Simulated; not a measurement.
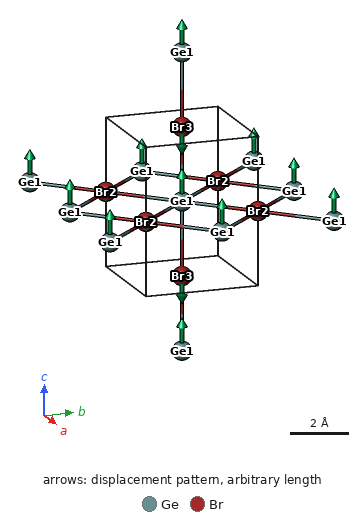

One vibrational mode of crystalline GeBr2 (a generated structure) at the zone centre. Displacements are drawn as green arrows; their common scale and sign are arbitrary. A ball-and-stick model of the cell of the calculation, seen slightly off an axis.

Theory: DFT PBE, scalar-relativistic, plane waves, PAW.

Input
```yaml
crystal:
  lattice:
    - [4.1192519891, 0.0, 0.0]
    - [0.0, 4.1192519891, 0.0]
    - [0.0, 0.0, 5.3629470883]
  atoms:
    - { symbol: Ge, position: [0.5, 0.5, 0.5] }
    - { symbol: Br, position: [0.0, 0.0, 0.5] }
    - { symbol: Br, position: [0.5, 0.5, 0.0] }
basis:
  ecutwfc: 420
kpoints:
  mp_grid: { grid: [10, 10, 8] }
hamiltonian:
  xc: pbe
scf:
  occupations: { method: gaussian, width: 0.01 }
output:
  eigenvalues: true
phonons:
  method: dfpt
  eigenvectors: true
  qmesh: [2, 2, 1]
  temperatures: { t_max: 1000, t_step: 100 }
  qpath:
    path:
      - [[0.0, 0.0, 0.0], [0.0, 0.5, 0.0], [0.5, 0.5, 0.0], [0.0, 0.0, 0.0], [0.0, 0.0, 0.5], [0.0, 0.5, 0.5], [0.5, 0.5, 0.5], [0.0, 0.0, 0.5]]
      - [[0.0, 0.5, 0.0], [0.0, 0.5, 0.5]]
      - [[0.5, 0.5, 0.0], [0.5, 0.5, 0.5]]
    npoints: 8
```

Command:
```bash
dft run input.yaml --threads 1 --pin off --max-ram 2560MiB --backend cpu --events-out ev --progress --plain --runs-dir out
```

Frequencies are those without the non-analytic (LO–TO) term.

### Give the symmetry, activity and frequency of this mode.

This is the A₂u mode at 163i cm⁻¹, the lowest optical level, infrared-active by symmetry. The Ge sublattice moves against the Br (1c) and Br (1b) sublattices, along c; it stretches short Br–Ge bonds (2.68 Å); the kinetic energy is shared as Ge 58 %, Br 42 %. The frequency is imaginary, so the structure is unstable against this distortion. Freezing in the drawn pattern lowers the space group from P4/mmm to P4mm (No. 99).

Timing: the PBE phonon run behind this needed 8.3 min of wall time on one thread of Intel Xeon at 2.7 GHz, with a peak memory of 0.99 GiB. The host was shared, so the time is rough. The program was a development build.
